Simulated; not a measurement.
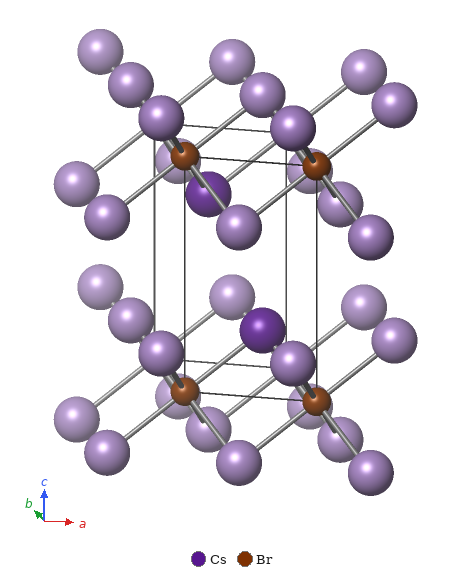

Figure: ball-and-stick view slightly off an axis. The conventional unit cell is outlined; an atom on or near a face, edge or corner is repeated at each equivalent position. The first bonded neighbours in the surrounding cells are also shown, in fainter colours. Cell: a = 5.12 Å, b = 5.12 Å, c = 9.01 Å, α = 90.00°, β = 90.00°, γ = 120.00°.

Origin of the cell: a structure type filled with these elements by a generator (whether the compound takes this form wasn't checked). Earlier steps of the study may have refined or changed the cell and positions. A calculation with the program used it as input.

Characterise what is shown.

The formula is Cs2Br. It takes space group P-3m1 (No. 164) on a primitive hexagonal lattice. Content of the cell: 2 Cs, 1 Br (Z = 1). Cs sits among three Br in a trigonal pyramidal arrangement at about 3.7 Å. Around each Br lie six Cs in an octahedral arrangement at about 3.7 Å. The contacts within bonding distance build Cs2Br layers parallel to (001).

The numbers come from an electronic-structure code, DFT PBE+D3(BJ), scalar-relativistic, plane waves, PAW, using a basis cut at 420 eV, the zone sampled with 12×12×6 points, Gaussian smearing of 0.1 eV, no spin polarisation.

Is it conducting or gapped at this level?

No gap: in this calculation bands cross the Fermi level.

What charge does Bader's analysis assign to each element?

Cs +0.44 e; Br -0.87 e.

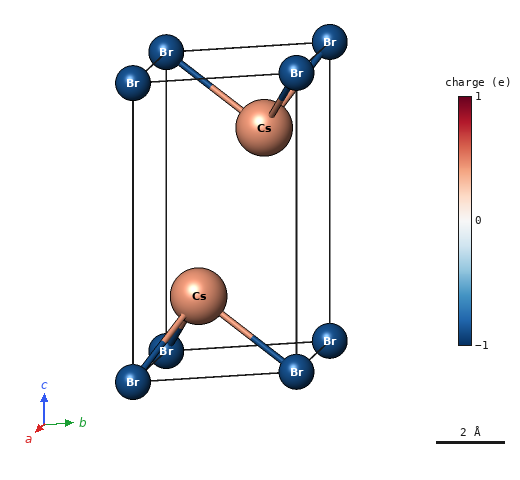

The atoms coloured by those charges. The run's cell of 3 atoms is drawn.

Can this geometry be taken as optimised?

Yes. All forces vanish to within 0.01 eV/Å. The pressure is 0.0 GPa, close to zero.

Run time: the PBE+D3(BJ) single point behind this (3 atoms in its input) needed 2.3 min on one thread of Intel Xeon at 2.7 GHz, with a peak memory of 0.81 GiB. The command was `dft run input.yaml --threads 1 --pin off --max-ram 2560MiB --backend cpu --events-out ev --progress --plain --runs-dir out`. The host was shared, and the program was a development build.
